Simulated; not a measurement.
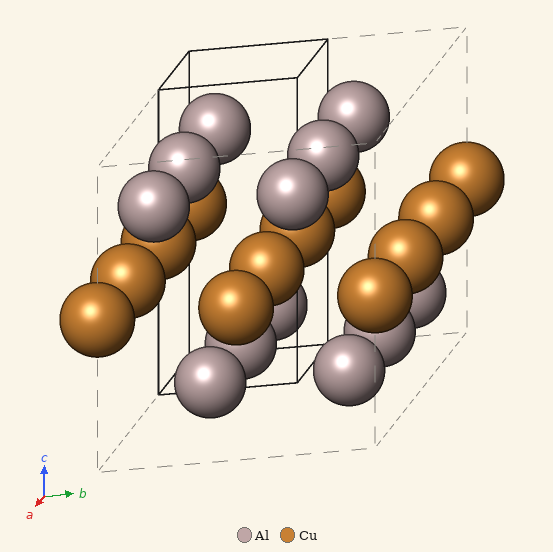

Spheres-only representation of a periodic structure, projected slightly off an axis. The picture spans 3×2×1 cells, one simulation cell being drawn with solid lines.

Input deck:
```yaml
crystal:
  lattice:
    - [2.8664976338, 0.0, 0.0]
    - [-1.4332488169, 2.4824597707, 0.0]
    - [0.0, 0.0, 6.2270223]
  atoms:
    - { symbol: Al, position: [0.3333333333, 0.6666666667, 0.184014] }
    - { symbol: Al, position: [0.6666666667, 0.3333333333, 0.815986] }
    - { symbol: Cu, position: [0.0, 0.0, 0.5] }
basis:
  ecutwfc: 420
kpoints:
  mp_grid: { grid: [18, 18, 8] }
  band_path:
    path:
      - [[0.0, 0.0, 0.0], [0.5, 0.0, 0.0], [0.33333333, 0.33333333, 0.0], [0.0, 0.0, 0.0], [0.0, 0.0, 0.5], [0.5, 0.0, 0.5], [0.33333333, 0.33333333, 0.5], [0.0, 0.0, 0.5]]
      - [[0.5, 0.0, 0.5], [0.5, 0.0, 0.0]]
      - [[0.33333333, 0.33333333, 0.5], [0.33333333, 0.33333333, 0.0]]
    npoints: 14
hamiltonian:
  xc: pbe
scf:
  occupations: { method: gaussian, width: 0.1 }
  n_extra_bands: 7
output:
  forces: true
  stress: true
  eigenvalues: true
  populations: true
  dos: { projected: true, de: 0.02, nscf_kmesh: { grid: [22, 22, 10] } }
  bader: true
```
Run as:
```sh
dft run input.yaml --threads 1 --pin off --max-ram 3072MiB --backend cpu --events-out ev --progress --plain --runs-dir out
```

Results below were computed with DFT PBE, scalar-relativistic, plane waves, PAW; the settings were 420 eV cutoff, 18×18×8 k-points, Gaussian smearing of 0.1 eV, no spin polarisation.

Question: What is the electronic character?

Answer: No gap: in this calculation bands cross the Fermi level.

Question: What is the computed pressure?

Answer: The computed pressure is 0.0 GPa, close to zero.

Its origin is a structure type filled with these elements by a generator (whether the compound takes this form wasn't checked). Earlier steps of the study may have refined or changed the cell and positions. A calculation with the program used it as input.

The PBE single point behind this (3 atoms in its input) took 62 s on one thread of Arm Neoverse V1, with a peak memory of 0.51 GiB. The host was shared, and the program was a development build.
